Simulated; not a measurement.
**WSe₄: density, localisation and related maps**

The calculation's input:

```
crystal:
  lattice:
    - [4.9043260098, 0.0, 0.0]
    - [0.0, 4.9043260098, 0.0]
    - [0.0, 0.0, 4.9043260098]
  atoms:
    - { symbol: W, position: [0.5, 0.5, 0.5] }
    - { symbol: Se, position: [0.0, 0.0, 0.0] }
    - { symbol: Se, position: [0.0, 0.5, 0.5] }
    - { symbol: Se, position: [0.5, 0.0, 0.5] }
    - { symbol: Se, position: [0.5, 0.5, 0.0] }
basis:
  ecutwfc: 420
kpoints:
  mp_grid: { grid: [8, 8, 8] }
hamiltonian:
  xc: pbe
scf:
  occupations: { method: gaussian, width: 0.1 }
output:
  forces: true
  stress: true
  eigenvalues: true
  write_density: true
  write_potential: true
  elf: true
  volumetric_format: npy
relax:
  adjacent_minimum: "off"
  f_tol: 0.01
  max_steps: 80
  cell: { stress_tol: 0.05 }
```

Run with:

```sh
dft run input.yaml --threads 1 --pin off --max-ram 2560MiB --backend cpu --events-out ev --progress --plain --runs-dir out
```

Below, planes, directions and counts refer to the conventional cell (a = 4.91 Å, b = 4.91 Å, c = 4.91 Å, α = 90.00°, β = 90.00°, γ = 90.00°).

The fields are those of the relaxed geometry.

Space group Pm-3m; a structure generated by program, which may or may not match a known phase.

Theory: DFT PBE, scalar-relativistic, plane waves, PAW.

In a PAW calculation such maps are meaningful between the atoms, not at the nuclei.

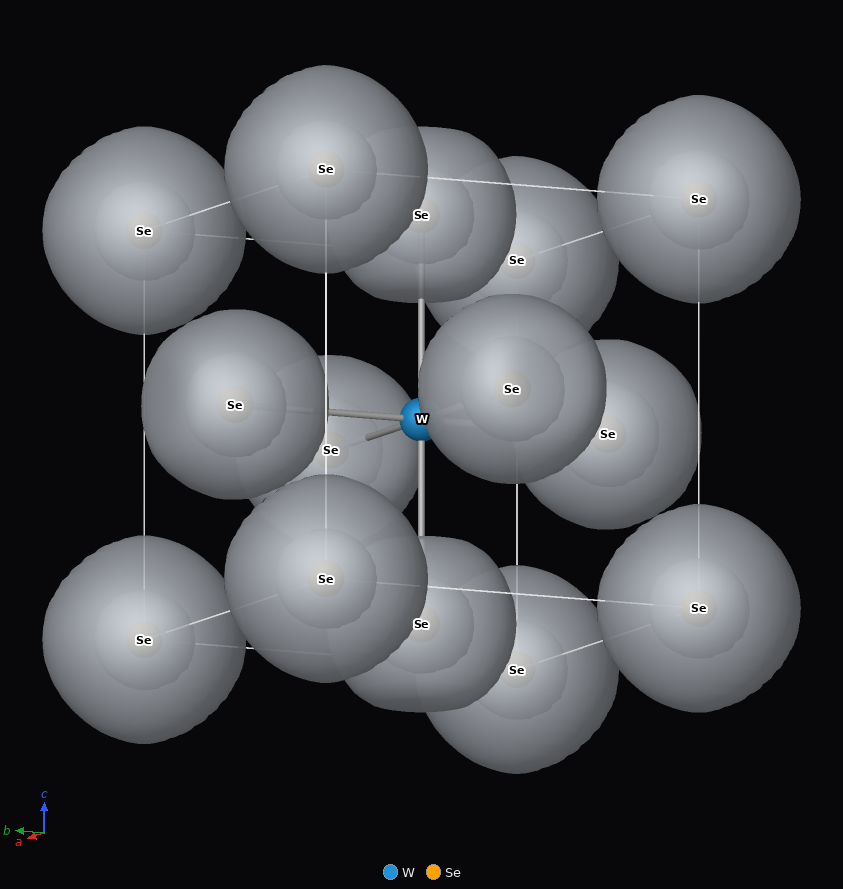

Figure 1. Isosurface of the ELF at 0.7 (grey), seen at an oblique angle. Only the valence region is drawn (cores and ρ < 0.01 e/Å³ removed). Sticks mark near contacts.

**Identify the bonds, lone pairs and shells in this picture.**

The surface consists of four regions wrapped around Se (the valence shell of each), counted in one cell of 5 atoms. Regions shared between cells count once.


W–Se (2.45 Å): the ELF is about 0.40 at the midpoint.

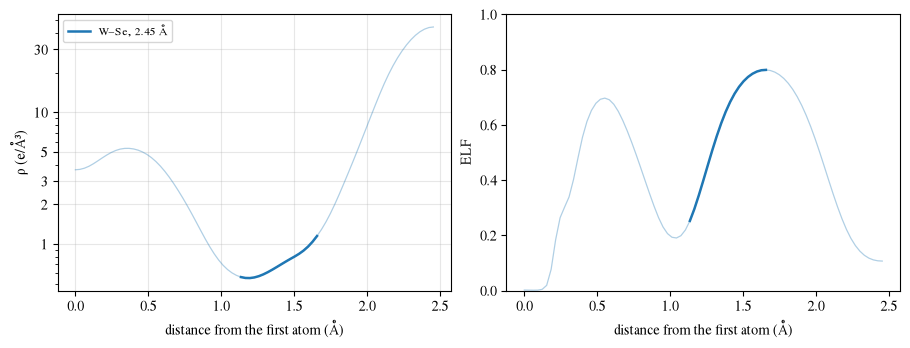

Figure 2. Valence charge density (pseudo) and electron localisation function along straight lines between neighbouring atoms. Thin, pale parts lie inside the atomic spheres.

**What can be read from the curves?**

W–Se (2.45 Å): the density is about 0.56 e/Å³ at the midpoint; the ELF is about 0.40 at the midpoint.

**Metal or insulator at this level of theory?**

It has no gap at the Fermi level in this calculation; for some compounds with open d or f shells that is a failure of the functional, or of the magnetic order tried, and not a property.

The PBE cell relaxation behind this (5 atoms in its input) took 39 s of wall time on one thread of Intel Xeon Platinum 8375C (Ice Lake), with a peak memory of 0.53 GiB. The host was shared, so the time is rough. The program was a development build.
